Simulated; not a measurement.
Consider In2Bi.

```
In Bi
1.0
     7.53817    0.00000    0.00000
     0.00000    7.53817    0.00000
     0.00000    0.00000    7.53817
In Bi
8 4
Direct
  0.25000 0.25000 0.25000
  0.75000 0.75000 0.25000
  0.75000 0.25000 0.75000
  0.25000 0.75000 0.75000
  0.75000 0.25000 0.25000
  0.25000 0.75000 0.25000
  0.25000 0.25000 0.75000
  0.75000 0.75000 0.75000
  0.00000 0.00000 0.00000
  0.50000 0.50000 0.00000
  0.50000 0.00000 0.50000
  0.00000 0.50000 0.50000
```

Space group Fm-3m; a structure generated by program, which may or may not match a known phase; computed without spin polarisation.

Theory: DFT PBE, scalar-relativistic, plane waves, PAW.

Q: What can the converged valence pseudo-density and electron localisation function tell about the bonding?

A: In–Bi (3.26 Å): ρ at the midpoint is about 0.17 e/Å³; the ELF is about 0.35 at the midpoint: no localised pair shows between them.

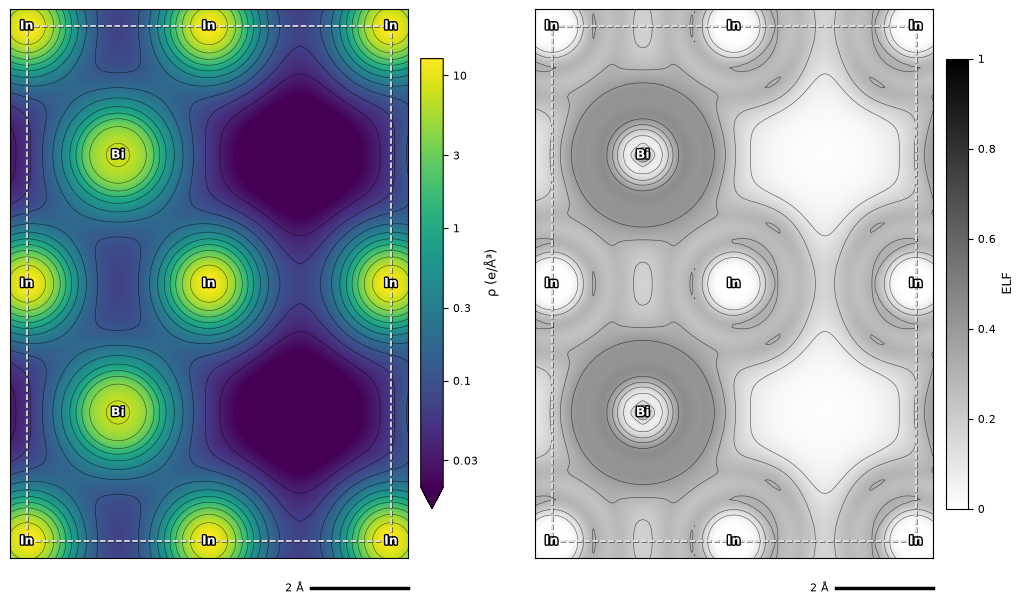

Computed valence pseudo-density and electron localisation function on the (101) plane of the conventional cell, in this order. 

Core electrons are frozen (PAW), and the valence fields are smoothed inside the atomic spheres.

Time and hardware: the PBE cell relaxation behind this (3 atoms in its input) needed 47 s of wall time on one thread of Arm Neoverse N1, with a peak memory of 0.43 GiB. Command: `dft run input.yaml --threads 1 --pin off --max-ram 2048MiB --backend cpu --events-out ev --progress --plain --runs-dir out`. The host was shared with other jobs. The program was a development build.
